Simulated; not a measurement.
# MoSe2 sheet: single point

Aim: for MoSe2 sheet, 4 runs in a chain (single point).

Program: an electronic-structure code. Level of theory: DFT LDA, spin-orbit coupling, plane waves, PAW. These are calculated values, not measurements.

## (1) The starting structure

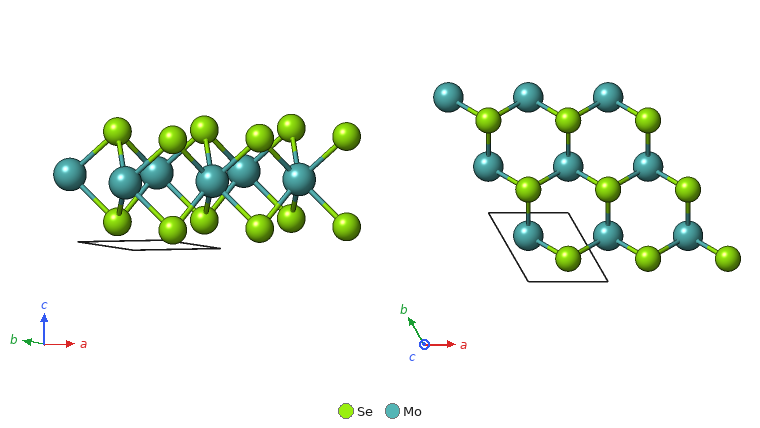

Start, viewed from the side (left, normal up) and from above (right); selenium green, molybdenum teal. 3×3×1 cells are drawn.

Coordinates:

```
Se Mo
1.0
     3.25710    0.00000    0.00000
    -1.62855    2.82073    0.00000
     0.00000    0.00000   19.34000
Se Mo
2 1
Cartesian
  1.6286 0.9402 7.9861
  1.6286 0.9402 11.3539
  0.0000 1.8805 9.6700
```

## (2) Single point: MoSe2 sheet

input.yaml

```yaml
crystal:
  lattice:
    - [3.2571, 0.0, 0.0]
    - [-1.62855, 2.820732, 0.0]
    - [0.0, 0.0, 19.34]
  atoms:
    - { symbol: Se, position: [0.666667, 0.333333, 0.41293] }
    - { symbol: Mo, position: [0.333333, 0.666667, 0.5] }
    - { symbol: Se, position: [0.666667, 0.333333, 0.58707] }
scf:
  occupations: { method: fixed }
  n_extra_bands: 6
output:
  write_density: true
  write_potential: true
  elf: true
  volumetric_format: npy
kpoints:
  mp_grid: { grid: [12, 12, 1] }
efield:
  axis: 3
  dipole_correction: true
hamiltonian:
  xc: lda
  pseudopotentials: { kind: paw_fr }
magnetization:
  noncollinear: true
  spin_orbit: true
```

Run with:

```bash
dft run input.yaml --threads 2 --pin off --max-ram 6144MiB --backend cpu --events-out ev --progress --plain --runs-dir out
```

The log of the run:

```text
Warning: the atoms were moved onto the symmetric positions of the space group found under crystal.symmetry.tolerance 1.0e-5 (fractional; no operation is sought that the atoms, as they stand in a round, miss by more than twice it, and no atom is moved by as much as it), and the run uses the moved positions. Before a round's move an operation carried an atom to 4.34e-6 Å from where it should land, the largest such distance. Atom 0 (counting from 0) moved farthest, by 1.88e-6 Å; the longest move in fractions of the cell, of whichever atom, is 0.04 of the tolerance, in 1 round. To run the atoms as typed, lower crystal.symmetry.tolerance until the operations that they miss are no longer found, or set crystal.symmetry.detect: false (a key that needs symmetry detection or time reversal refuses this as the deck is read). The positions used, in the order of the run's atom list: position: [0.6666666666666667, 0.33333333333333337, 0.41293]; position: [0.3333333333333333, 0.6666666666666666, 0.5]; position: [0.6666666666666667, 0.33333333333333337, 0.58707]; The lattice was moved too: crystal.lattice keeps the space group found at crystal.symmetry.tolerance 1.0e-5 only nearly: the operation that it misses by the most changes a squared length by the fraction 4.04e-7. The run uses the lattice that is a stretch of the typed one, with no rotation, onto the one that keeps every operation to a double's rounding (on a very oblique basis the stretch itself rounds by more); the deck's lattice vector that moved farthest moved by 3.80e-7 Å. To run the lattice as typed, set crystal.symmetry.tolerance under 4.03e-7, the least fraction by which an operation that the lattice misses changes a squared length (the same key also sets how far an atom may lie from its image, so lowering it can lose operations that the atoms keep only within it), or set crystal.symmetry.detect: false, as for the atoms. crystal.lattice made exact, in Å and degrees: [[3.2571003795118134, 0.0, 0.0], [-1.6285501897559067, 2.8207316713331667, 0.0], [0.0, 0.0, 19.34]]. Pasted over the deck's crystal.lattice, beside positions in fractional coordinates, it runs the same cell (given as lengths and angles, that cell in the form's own orientation, a rigid turn of the misfit's size from the one run here, for which a checkpoint.post_process_only pass over this run's state can be refused: where this run relaxes nothing, give such a pass this deck's own crystal.lattice, as typed; behind a relaxation, as crystal.lattice, the state's own cell, identity.cell in its checkpoint.json), and a matrix so pasted ends this notice, except on a very skew basis of the lattice, where the rounding of the pasted numbers themselves can read as a misfit: the cell is then moved again, and that move is told again. The lattice as run is in this notice's lattice.as_run_ang field (Run.prep()["deck_notices"] in Python, the deck_notice line of an events file, deck_notices of dft run --dry-run=json, or deck_notices in record.json in the deck's checkpoint.write directory).
Warning: RAYON_NUM_THREADS=2 ignored (pool sized by the plan → 2); use --threads N
scf.n_extra_bands = 6 over 46 filled bands (N_el = 46.0): the run solves 52 bands
Engine: dft, aarch64-unknown-linux-gnu
Pseudopotentials: kind: paw_fr
Pseudopotential: Se, paw_fr, valence charge 16, recommended cutoff 420 eV (normal), Se.paw#standard-fr
Pseudopotential: Mo, paw_fr, valence charge 14, recommended cutoff 420 eV (normal), Mo.paw#standard-fr
Functional definition: SPW92
  exchange = slater_x
  correlation = pw_c
non-collinear run that drives no moment, with spin-orbit: no starting moment large enough to seed its density (crystal.atoms[].spin), no starting occupations that ask for one, no magnetisation constraint and no magnetic field, so the semilocal B_xc is pinned to zero
Crystal: 3 atoms, lattice volume = 177.684 Å³
Basis set: ecut = 420 eV, 3533 PW (Γ)
Bands: 52, of which v1, the nominal top of the filled ones, is band 46 counted from 1 (45 counted from 0)
Symmetry: 6 space group operations + 6 with time reversal
k-points: 19 of 144 (time reversal used)
Projection manifold: j_resolved (fully-relativistic pseudo-atomic orbitals)
Non-local potential: Se, projectors of the file, l = 0: 2, l = 1: 4, l = 2: 6, l = 3: 2
Non-local potential: Mo, projectors of the file, l = 0: 3, l = 1: 4, l = 2: 4, l = 3: 2
PAW form: soft (Blöchl's): semilocal exchange-correlation on the pseudo side does not see the compensation charge
PAW frozen core: Se, regenerated for the run's functional, and the local potential with it (the file was generated under x = pbe(κ = 0.804, μ = 0.2195149727645171), c = pbe(β = 0.06672455060314922))
PAW frozen core: Mo, regenerated for the run's functional, and the local potential with it (the file was generated under x = pbe(κ = 0.804, μ = 0.2195149727645171), c = pbe(β = 0.06672455060314922))
PAW one-centre angular grid: Se, 590 points (default); XC on 64 Gauss nodes
PAW one-centre angular grid: Mo, 590 points (default); XC on 64 Gauss nodes
Initial density: superposition of atomic densities (neutral atoms: chi_scale 0, normalization atom)
Initial wavefunctions: pseudopotential atomic-orbital guess
Functional: x = slater, c = lda
SCF iter   1: F=—  HF=-15613.978502 eV  |F-HF|=—  |Δ(HF+E_count)|=         —  Δρ=4.17e-2  dr2=4.39e0  dr2_m=0.00e0 (ungated)  ethr=3.10e-3  |M|=0.00e0 ∫|m|=0.00e0 μB  |m|>n=0.0e0 m-floor=0.0e0 τ_xc=0.0e0  β_m=0.30  p=0.000 e·Å  D=1.26e-13 V/Å  ΔV_dip=-0.00 eV  dr2_dipole=6.32e-10  V_vac-E_F(+/−)=6.06/6.06 eV  ⟨swp⟩=5.8  Hψ=4102  notcnv=0  defer=32
efield: sawtooth ramp at fractional position 0.9500 (placed from the atoms, in the widest stretch of the axis that holds none; the zero of the levels goes with the place), width 0.1000; the density the first Hamiltonian is built on has a dipole p = 0.000 e·Å; the dipole correction subtracts the counter field D = 1.26e-13 V/Å, which shifts the + side's vacuum level by -0.00 eV against the − side's; the planar-averaged density in the ramp window peaks in size at 1.5e-5 e/Å³
preconditioner: auto → none  [insulator: Δε(μ)=1.441 eV  Ē_g=8.090 eV  n_scr=12 (ndim 8)  ℏωp=11.8 eV  f_vac=0.641  ε∞_Penn≈3.1]
SCF iter   2: F=—  HF=-15613.331135 eV  |F-HF|=—  |Δ(HF+E_count)|=   6.47e-1  Δρ=2.11e-2  dr2=3.24e0  dr2_m=0.00e0 (ungated)  ethr=3.10e-3  |M|=0.00e0 ∫|m|=0.00e0 μB  |m|>n=0.0e0 m-floor=0.0e0 τ_xc=0.0e0  β_m=0.30  p=-0.000 e·Å  D=-1.08e-5 V/Å  ΔV_dip=0.00 eV  dr2_dipole=1.32e-7  V_vac-E_F(+/−)=7.05/7.05 eV  ⟨swp⟩=3.7  Hψ=1867  notcnv=0  defer=36  κ⁻¹=1.0e0(r=1)
SCF iter   3: F=—  HF=-15612.939568 eV  |F-HF|=—  |Δ(HF+E_count)|=   3.92e-1  Δρ=1.45e-2  dr2=4.00e-1  dr2_m=0.00e0 (ungated)  ethr=3.10e-3  |M|=0.00e0 ∫|m|=0.00e0 μB  |m|>n=0.0e0 m-floor=0.0e0 τ_xc=0.0e0  β_m=0.30  p=0.000 e·Å  D=7.52e-5 V/Å  ΔV_dip=-0.00 eV  dr2_dipole=4.05e-8  V_vac-E_F(+/−)=5.43/5.43 eV  ⟨swp⟩=3.0  Hψ=1447  notcnv=0  defer=36  κ⁻¹=3.2e-2(r=2)
SCF iter   4: F=—  HF=-15612.860545 eV  |F-HF|=—  |Δ(HF+E_count)|=   7.90e-2  Δρ=5.96e-3  dr2=3.12e-2  dr2_m=0.00e0 (ungated)  ethr=8.69e-4  |M|=0.00e0 ∫|m|=0.00e0 μB  |m|>n=0.0e0 m-floor=0.0e0 τ_xc=0.0e0  β_m=0.30  p=0.000 e·Å  D=2.12e-6 V/Å  ΔV_dip=-0.00 eV  dr2_dipole=1.00e-7  V_vac-E_F(+/−)=5.44/5.44 eV  ⟨swp⟩=2.1  Hψ=1434  notcnv=0  defer=37  κ⁻¹=6.8e-4(r=3)
SCF iter   5: F=—  HF=-15612.851971 eV  |F-HF|=—  |Δ(HF+E_count)|=   8.57e-3  Δρ=1.13e-3  dr2=3.69e-3  dr2_m=0.00e0 (ungated)  ethr=6.78e-5  |M|=0.00e0 ∫|m|=0.00e0 μB  |m|>n=0.0e0 m-floor=0.0e0 τ_xc=0.0e0  β_m=0.30  p=0.000 e·Å  D=3.39e-4 V/Å  ΔV_dip=-0.01 eV  dr2_dipole=8.91e-6  V_vac-E_F(+/−)=5.40/5.40 eV  ⟨swp⟩=3.3  Hψ=1847  notcnv=0  defer=37  κ⁻¹=5.7e-6(r=4)
SCF iter   6: F=—  HF=-15612.851536 eV  |F-HF|=—  |Δ(HF+E_count)|=   4.36e-4  Δρ=5.00e-4  dr2=6.92e-4  dr2_m=0.00e0 (ungated)  ethr=8.03e-6  |M|=0.00e0 ∫|m|=0.00e0 μB  |m|>n=0.0e0 m-floor=0.0e0 τ_xc=0.0e0  β_m=0.30  p=-0.001 e·Å  D=-1.18e-3 V/Å  ΔV_dip=0.02 eV  dr2_dipole=1.08e-4  V_vac-E_F(+/−)=5.44/5.41 eV  ⟨swp⟩=2.6  Hψ=1290  notcnv=0  defer=38  κ⁻¹=5.0e-6(r=5)
SCF iter   7: F=—  HF=-15612.851586 eV  |F-HF|=—  |Δ(HF+E_count)|=   5.01e-5  Δρ=5.19e-4  dr2=1.01e-3  dr2_m=0.00e0 (ungated)  ethr=1.51e-6  |M|=0.00e0 ∫|m|=0.00e0 μB  |m|>n=0.0e0 m-floor=0.0e0 τ_xc=0.0e0  β_m=0.30  p=0.001 e·Å  D=5.98e-4 V/Å  ΔV_dip=-0.01 eV  dr2_dipole=2.90e-5  V_vac-E_F(+/−)=5.42/5.44 eV  ⟨swp⟩=2.3  Hψ=1366  notcnv=0  defer=38  κ⁻¹=3.0e-6(r=6)
SCF iter   8: F=—  HF=-15612.851465 eV  |F-HF|=—  |Δ(HF+E_count)|=   1.21e-4  Δρ=1.25e-4  dr2=4.30e-5  dr2_m=0.00e0 (ungated)  ethr=1.51e-6  |M|=0.00e0 ∫|m|=0.00e0 μB  |m|>n=0.0e0 m-floor=0.0e0 τ_xc=0.0e0  β_m=0.30  p=-0.000 e·Å  D=-2.87e-5 V/Å  ΔV_dip=0.00 eV  dr2_dipole=1.05e-7  V_vac-E_F(+/−)=5.42/5.41 eV  ⟨swp⟩=2.1  Hψ=1265  notcnv=0  defer=38  κ⁻¹=1.4e-7(r=7)
SCF iter   9: F=—  HF=-15612.851432 eV  |F-HF|=—  |Δ(HF+E_count)|=   3.35e-5  Δρ=7.92e-5  dr2=3.64e-5  dr2_m=0.00e0 (ungated)  ethr=9.35e-8  |M|=0.00e0 ∫|m|=0.00e0 μB  |m|>n=0.0e0 m-floor=0.0e0 τ_xc=0.0e0  β_m=0.30  p=0.000 e·Å  D=4.97e-5 V/Å  ΔV_dip=-0.00 eV  dr2_dipole=1.81e-7  V_vac-E_F(+/−)=5.42/5.42 eV  ⟨swp⟩=2.9  Hψ=1682  notcnv=0  defer=36  κ⁻¹=1.4e-8(r=8)
SCF iter  10: F=—  HF=-15612.851427 eV  |F-HF|=—  |Δ(HF+E_count)|=   4.05e-6  Δρ=2.97e-5  dr2=3.06e-6  dr2_m=0.00e0 (ungated)  ethr=7.91e-8  |M|=0.00e0 ∫|m|=0.00e0 μB  |m|>n=0.0e0 m-floor=0.0e0 τ_xc=0.0e0  β_m=0.30  p=0.000 e·Å  D=6.33e-6 V/Å  ΔV_dip=-0.00 eV  dr2_dipole=3.76e-9  V_vac-E_F(+/−)=5.42/5.42 eV  ⟨swp⟩=2.0  Hψ=1122  notcnv=0  defer=36  κ⁻¹=9.4e-9(r=8)
SCF iter  11: F=-15612.851427 eV  HF=-15612.851427 eV  |F-HF|=3.93e-8  |Δ(HF+E_count)|=   3.78e-7  Δρ=3.07e-6  dr2=4.47e-8  dr2_m=0.00e0 (ungated)  ethr=2.17e-10  |M|=0.00e0 ∫|m|=0.00e0 μB  |m|>n=0.0e0 m-floor=0.0e0 τ_xc=0.0e0  p=-0.000 e·Å  D=-3.29e-6 V/Å  ΔV_dip=0.00 eV  dr2_dipole=4.33e-10  V_vac-E_F(+/−)=5.42/5.42 eV  ⟨swp⟩=11.0  Hψ=4723  notcnv=0
SCF 1 converged in 11 iterations: F = -15612.851427 eV  dr2 = 4.47e-8
WARN: The output density's exchange-correlation potential varies sharply where the density is thin. Do not read a vacuum level from v_tot or v_xc, or from such a field of the output density. On a cell that repeats whose density bears no net charge and no dipole along the vacuum's axis use v_es (v_loc + v_h of the components); under efield.dipole_correction with no amplitude use v_es + v_field, which holds any external_charges[].barrier, or the levels of the report's work_function block, which leave it out; under a non-zero efield.amplitude the vacuum is tilted and has no level; on a cell that repeats and bears such a dipole with no correction it is tilted too, and efield.dipole_correction with no amplitude gives each side of its ramp a level where efield: is served; in a cell that repeats whose density bears a net charge (total_charge, or a fill off its count) it is curved and has none; of a slab under crystal.periodic whose density bears no net charge use v_es, which has a level on each side, short of where the two are joined; of another it falls or rises all the way out and has none; of a slab beside external_charges read slab_vacuum_level instead, which it has where they leave it neutral. The grid or the basis barely resolves most such structure, and the values can differ between equally converged runs; as a rule a tighter scf.convergence.dr2_threshold does not remove it. Where the density itself ripples (under the LDA too) a higher basis.ecutwfc lessens it. The files hold the spikes' plane waves up to the density's cutoff. Files: v_tot_of_output_density and the like, and their columns of v_z.tsv (output.write_potential); v_xc_of_output_density and the like, and their columns of v_comp_z.tsv (output.write_potential_components). Measured: with its Gaussian average of σ = 0.25 Å subtracted twice, the exchange-correlation potential is over 0.1 eV at 136 of the grid points where the equally averaged density (valence and model cores) is under 1e-3 e/Å³, and 0.246 eV at the most among them, at an averaged density of 3.2e-5 e/Å³. The input density's (outcome.potential() and, of a run that writes arrays, v_tot and v_xc) is over 0.1 eV, so measured, at 136 points of its own thin density, 0.246 eV at the most. See output.write_potential in the manual, Limitations
SCF converged after 11 iterations
Stability not checked: this state was not tested for a lower state beside it, because the mixer in use, unlike msr1, does not test its closes by its own steps (another_mixer; see scf.mixing.algorithm and scf.lower_state_search)
Magnetization: |M| = 0.0000 μB,  M = (+0.0000, +0.0000, +0.0000) μB
Absolute magnetization: 0.0000 μB (∫|m|)
  site 0: m = (+0.0000, +0.0000, +0.0000) μB, |m| = 0.0000 μB  (R = 1.04 Å)
  site 1: m = (+0.0000, +0.0000, +0.0000) μB, |m| = 0.0000 μB  (R = 1.04 Å)
  site 2: m = (+0.0000, +0.0000, +0.0000) μB, |m| = 0.0000 μB  (R = 1.04 Å)
Free energy (F): -15612.851427 eV
Harris-Foulkes:  -15612.851427 eV  (|F-HF|=3.93e-8)
Internal energy: -15612.851427 eV  (E = F + TS)
E sigma→0 (E₀):  -15612.851427 eV
Fermi energy:    0.469394 eV
Dipole field:    D = 0.000026 V/Å  (p = 0.000026 e·Å, saw-weighted, corrected)
Work function:   Φ+ = 5.4196 eV   Φ− = 5.4201 eV
Levels:          The Fermi level and band energies are counted from a zero that moves with the ramp; work functions are not
--- Per-component energies (eV) ---
  E_band       = -1352.750457
  E_kinetic    = 681.447185
  E_local      = -41546.976212  (includes V_loc(G=0)·N_el)
  E_nonlocal   = -1029.650203
  E_hartree    = 20345.350803
  E_xc         = -390.583367
  E_vxc        = -426.914827  (∫ρ·V_xc dr)
  E_paw        = -6745.383924  (= ΣΔE_a)
  E_vpaw       = 278.667129  (= ΣTr[D̂ρ^β])
  E_aug_tail   = -0.001199  (compensation charges beyond the density's cutoff)
  E_efield     = 0.000000  (sawtooth field / dipole correction)
  E_vefield    = 0.000000  (∫n·V_field dr)
  E_ewald      = 13068.022723
  E_core_change = 4.922766  (= ΣΔE_core)
  E_smearing   = -0.000000  (= −TS)
  E_closure    = -0.000000  (closes the sum)
  Σ components = -15612.851427   (vs F -15612.851427, Δ=0.00e0)
--- Band table (eV; the first three rows and the last of 19) ---
  k-point 0: bands = ["-60.2563", "-60.2563", "-47.6661", "-47.6661", "-47.6658", "-47.6658", "-47.6298", "-47.6298", "-47.6297", "-47.6297", "-46.7773", "-46.7773", "-46.7770", "-46.7770", "-46.7471", "-46.7471", "-46.7463", "-46.7463", "-46.7305", "-46.7305", "-46.7297", "-46.7297", "-36.0977", "-36.0977", "-33.6346", "-33.6346", "-33.4674", "-33.4674", "-14.0081", "-14.0081", "-13.0215", "-13.0215", "-5.1665", "-5.1665", "-1.7925", "-1.7925", "-1.6842", "-1.6842", "-1.5548", "-1.5548", "-0.7838", "-0.7838", "-0.5732", "-0.5732", "-0.0501", "-0.0501", "3.2143", "3.2143", "3.4583", "3.4583", "3.4964", "3.4964"]
  k-point 1: bands = ["-60.2545", "-60.2545", "-47.6659", "-47.6659", "-47.6657", "-47.6657", "-47.6299", "-47.6298", "-47.6296", "-47.6296", "-46.7771", "-46.7771", "-46.7768", "-46.7768", "-46.7471", "-46.7471", "-46.7464", "-46.7464", "-46.7305", "-46.7304", "-46.7296", "-46.7296", "-36.1028", "-36.1028", "-33.6366", "-33.6366", "-33.4807", "-33.4807", "-13.9082", "-13.9082", "-12.9653", "-12.9653", "-5.0425", "-5.0425", "-2.0066", "-2.0066", "-1.8661", "-1.8661", "-1.5637", "-1.5637", "-0.8687", "-0.8687", "-0.5598", "-0.5598", "-0.0648", "-0.0648", "3.0220", "3.0220", "3.0781", "3.0781", "3.4436", "3.4436"]
  k-point 2: bands = ["-60.2495", "-60.2495", "-47.6655", "-47.6655", "-47.6655", "-47.6655", "-47.6299", "-47.6299", "-47.6295", "-47.6295", "-46.7766", "-46.7766", "-46.7764", "-46.7764", "-46.7471", "-46.7471", "-46.7465", "-46.7465", "-46.7303", "-46.7303", "-46.7293", "-46.7293", "-36.1170", "-36.1170", "-33.6441", "-33.6441", "-33.5145", "-33.5145", "-13.6218", "-13.6218", "-12.8042", "-12.8042", "-4.7117", "-4.7117", "-2.5923", "-2.5923", "-2.4185", "-2.4185", "-1.3043", "-1.3043", "-1.2290", "-1.2290", "-0.6605", "-0.6605", "-0.1890", "-0.1890", "2.3990", "2.3990", "2.7430", "2.7430", "3.0769", "3.0769"]
  k-point 18: bands = ["-60.2254", "-60.2254", "-47.6646", "-47.6638", "-47.6637", "-47.6635", "-47.6301", "-47.6296", "-47.6296", "-47.6283", "-46.7748", "-46.7740", "-46.7739", "-46.7738", "-46.7485", "-46.7474", "-46.7468", "-46.7462", "-46.7298", "-46.7294", "-46.7286", "-46.7278", "-36.1971", "-36.1783", "-33.7094", "-33.6703", "-33.6653", "-33.6520", "-11.8449", "-11.7982", "-11.7953", "-11.7924", "-4.8552", "-4.7277", "-4.3576", "-4.1893", "-3.7495", "-3.6604", "-3.0450", "-2.9918", "-2.7650", "-2.5724", "-1.8596", "-1.8326", "0.2854", "0.4694", "1.9967", "2.0186", "2.8345", "2.8514", "3.4728", "3.6178"]
```

Wall time 36 s (2 threads of Arm Neoverse V2, shared host); peak memory 0.95 GiB.

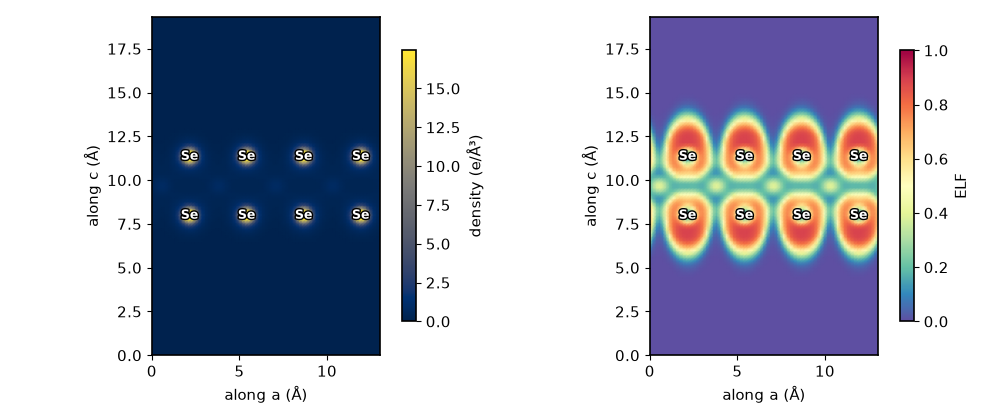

Density (left) and ELF (right) in a lattice plane of the grid's cell (edges 3.26 and 19.34 Å, at 0.333 of the third edge), which holds Se. Only atoms in the plane are labelled; the density scale stops at 17.45 e/Å³. Both are smooth fields of the valence electrons: close to the nuclei they are not physical.

Maxima of ELF outside the ion cores: 0.89 beside Se, off the lines to its neighbours, 1.0 Å from Se; 0.79 on the Se–Mo line, 0.9 Å from Se.

## (3) Single point

input.yaml

```yaml
crystal:
  lattice:
    - [3.3229, 0.0, 0.0]
    - [-1.66145, 2.877716, 0.0]
    - [0.0, 0.0, 19.34]
  atoms:
    - { symbol: Se, position: [0.666667, 0.333333, 0.41413] }
    - { symbol: Mo, position: [0.333333, 0.666667, 0.5] }
    - { symbol: Se, position: [0.666667, 0.333333, 0.58587] }
scf:
  occupations: { method: fixed }
  n_extra_bands: 6
output: {}
kpoints:
  mp_grid: { grid: [12, 12, 1] }
efield:
  axis: 3
  dipole_correction: true
hamiltonian:
  xc: lda
  pseudopotentials: { kind: paw_fr }
magnetization:
  noncollinear: true
  spin_orbit: true
```

Run with:

```bash
dft run input.yaml --threads 2 --pin off --max-ram 6144MiB --backend cpu --events-out ev --progress --plain --runs-dir out
```

The log of the run, cut to the lines that bear on the results:

```text
Warning: the atoms were moved onto the symmetric positions of the space group found under crystal.symmetry.tolerance 1.0e-5 (fractional; no operation is sought that the atoms, as they stand in a round, miss by more than twice it, and no atom is moved by as much as it), and the run uses [...]
Warning: RAYON_NUM_THREADS=2 ignored (pool sized by the plan → 2); use --threads N
scf.n_extra_bands = 6 over 46 filled bands (N_el = 46.0): the run solves 52 bands
[...]
[... 4 set-up lines as earlier in the session ...]
[...]
non-collinear run that drives no moment, with spin-orbit: no starting moment large enough to seed its density (crystal.atoms[].spin), no starting occupations that ask for one, no magnetisation constraint and no magnetic field, so the semilocal B_xc is pinned to zero
Crystal: 3 atoms, lattice volume = 184.936 Å³
[...]
[... 1 set-up line as earlier in the session ...]
k-points: 19 of 144 (time reversal used)
Projection manifold: j_resolved (fully-relativistic pseudo-atomic orbitals)
[...]
SCF converged after 11 iterations
Stability not checked: this state was not tested for a lower state beside it, because the mixer in use, unlike msr1, does not test its closes by its own steps (another_mixer; see scf.mixing.algorithm and scf.lower_state_search)
Magnetization: |M| = 0.0000 μB,  M = (+0.0000, +0.0000, +0.0000) μB
Absolute magnetization: 0.0000 μB (∫|m|)
  site 0: m = (+0.0000, +0.0000, +0.0000) μB, |m| = 0.0000 μB  (R = 1.05 Å)
  site 1: m = (+0.0000, +0.0000, +0.0000) μB, |m| = 0.0000 μB  (R = 1.05 Å)
  site 2: m = (+0.0000, +0.0000, +0.0000) μB, |m| = 0.0000 μB  (R = 1.05 Å)
Free energy (F): -15612.804972 eV
[...]
E sigma→0 (E₀):  -15612.804972 eV
Fermi energy:    0.172252 eV
Dipole field:    D = -0.000001 V/Å  (p = -0.000001 e·Å, saw-weighted, corrected)
Work function:   Φ+ = 5.5088 eV   Φ− = 5.5088 eV
Levels:          The Fermi level and band energies are counted from a zero that moves with the ramp; work functions are not
[...]
--- Band table (eV; the first three rows and the last of 19) ---
[...]
```

Run time: 29 s. Hardware: 2 threads of Arm Neoverse V2, shared host; peak memory 0.87 GiB.

(Part 1 of 2 ends here.)
